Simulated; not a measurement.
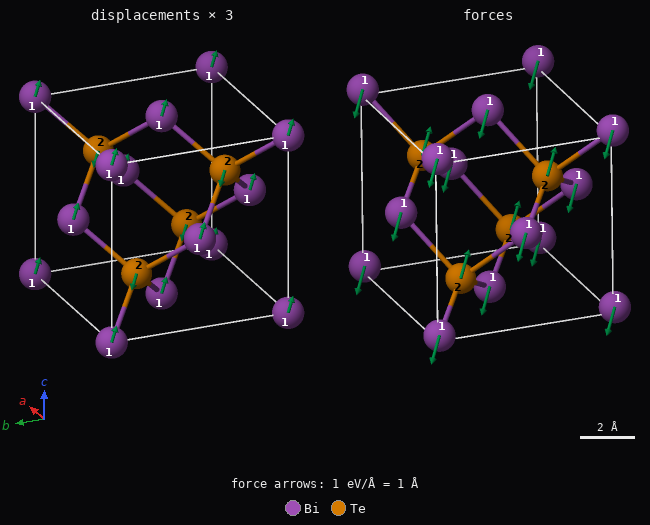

Left: solid BiTe (built on the zincblende type), with green arrows for the displacements applied to it (without the part that the change of the cell carries along). Right: the displaced structure with the computed forces. Besides, the cell is strained by +0.5 % along [−1 3 2], −2.0 % along [1 1 −1], none along the third axis (volume −1.5 %). The picture is a ball-and-stick view of the conventional cell (4 times the calculation's cell), seen from a free direction. Lengths and directions refer to the drawn axes.

The calculation used DFT r2SCAN, scalar-relativistic, plane waves, PAW. Settings: plane-wave cutoff 500 eV; k-point mesh 8 × 8 × 8; occupations gaussian; smearing width 0.05 eV; no spin polarisation.

Q: How do the forces relate to the distortion?

A: Atoms are displaced by 0.22 Å relative to the cell: Bi1 0.22 Å roughly along [1 −2 3], Te2 0.22 Å roughly along [−1 2 −3]. No relaxation follows. Energy change: +81.5 meV per atom. Pressure: 0.0 GPa before, 2.0 GPa after. The principal stresses (compression positive) are 5.4 GPa along [3 −3 2], 1.2 GPa along [−1 1 3], −0.6 GPa along [1 1 0]. The largest forces, 1.2 eV/Å, act on Bi1 and Te2; on Bi1 it points along [−2 2 −3]. The forces point straight back along the displacements (cosine −0.98). Near-neighbour distances before and after: Bi–Te 3.115 → 2.713 to 3.331 Å. The space group (tolerance 0.01 Å) goes from F-43m (No. 216) to P1 (No. 1).

Timing: of two timed runs behind this (r2SCAN single point; inputs of 2 atoms), the shorter took 6.3 s of wall time and the longer 55 s, on 2 threads of Arm Neoverse V1. Launch command: `dft run input.yaml --threads 2 --pin off --max-ram 2662MiB --backend cpu --events-out ev --progress --plain --runs-dir out`. The hosts were shared, so the times are rough. The program was a development build.
